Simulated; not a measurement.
## Geometry relaxation, with input and output: Co

System: Co (P6/mmm, 3 atoms in the cell).
Method: DFT, PBE, plane waves, PAW.

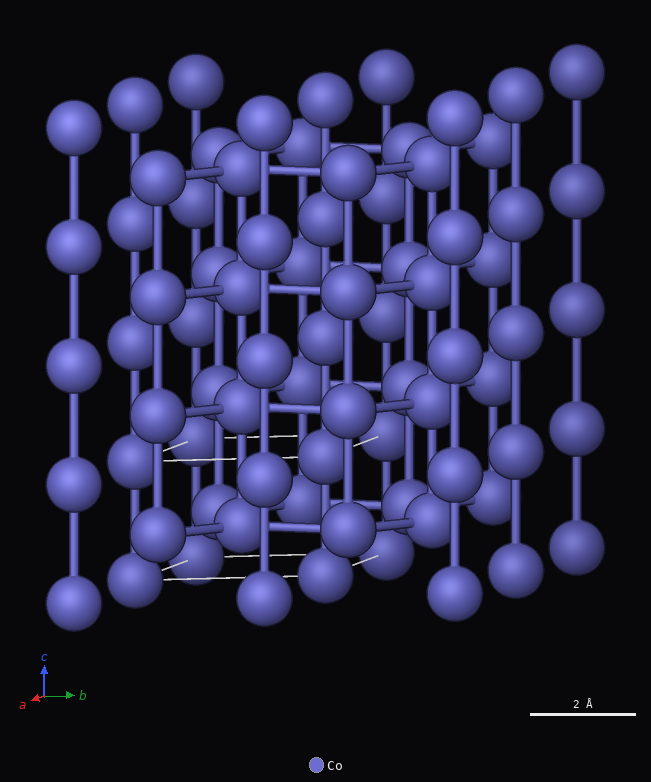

Fig. 1: The structure as given in the input (ball-and-stick view of the cell of the calculation, repeated 2 × 2 × 4, seen slightly off an axis).

Input:
```yaml
crystal:
  lattice:
    - [3.7373453687, 0.0, 0.0]
    - [-1.8686726844, 3.236636032, 0.0]
    - [0.0, 0.0, 2.3026006955]
  atoms:
    - { symbol: co, position: [0.0, 0.0, 0.0], spin: 1.7 }
    - { symbol: Co, position: [0.3333333333, 0.6666666667, 0.5], spin: 1.7 }
    - { symbol: Co, position: [0.6666666667, 0.3333333333, 0.5], spin: 1.7 }
magnetization:
  spin_polarized: true
kpoints:
  mp_grid: { grid: [10, 10, 14] }
scf:
  occupations: { method: fermi_dirac, width: 0.05 }
  max_iter: 75
hamiltonian:
  xc: pbe
  pseudopotentials: { kind: paw }
output:
  forces: true
  stress: true
relax:
  f_tol: 0.005
  max_steps: 30
  cell: { stress_tol: 0.08, fix: [volume] }
```

Launch command:
```bash
dft run input.yaml --threads 2 --pin off --max-ram 6144MiB --backend cpu --events-out ev --progress --plain --runs-dir out
```

The program's output:
```
Error: YAML parse error: error: line 7 column 17: `co` is not an element symbol (H … Og, case-exact)
 --> <input>:7:17
  |
5 |     - [0.0, 0.0, 2.3026006955]
6 |   atoms:
7 |     - { symbol: co, position: [0.0, 0.0, 0.0], spin: 1.7 }
  |                 ^ `co` is not an element symbol (H … Og, case-exact)
8 |     - { symbol: Co, position: [0.3333333333, 0.6666666667, 0.5], spin: 1.7 }
9 |     - { symbol: Co, position: [0.6666666667, 0.3333333333, 0.5], spin: 1.7 }
  |
```

What the run reported:

| quantity | value |
| --- | --- |
| outcome | refused by the program |
| space group (tolerance 0.01 Å) | P6/mmm (191) |
| hardware | 2 threads of Arm Neoverse N1, 24 GiB of memory available, shared host |

Diagnosis:

This input holds a deliberate fault: an unknown element (`crystal.atoms[0].symbol`). The program refused the input: “YAML parse error: error: line 7 column 17: `co` is not an element symbol (H … Og, case-exact) --> <input>:7:17 | 5 | - [0.0, 0.0, 2.3026006955] 6 | atoms: 7 | - { symbol: co, position: [0.0, 0.0, 0.0], spin: 1.7 } | ^ `co` is not an element symbol (H … Og, case-exact) 8 | - { symbol: Co, position: [0.3333333333, …”

Cost: the run behind this (3 atoms in its input) lasted 0.03 s of wall time on 2 threads of Arm Neoverse N1. The machine was shared, so the time is rough. The program was a development build.
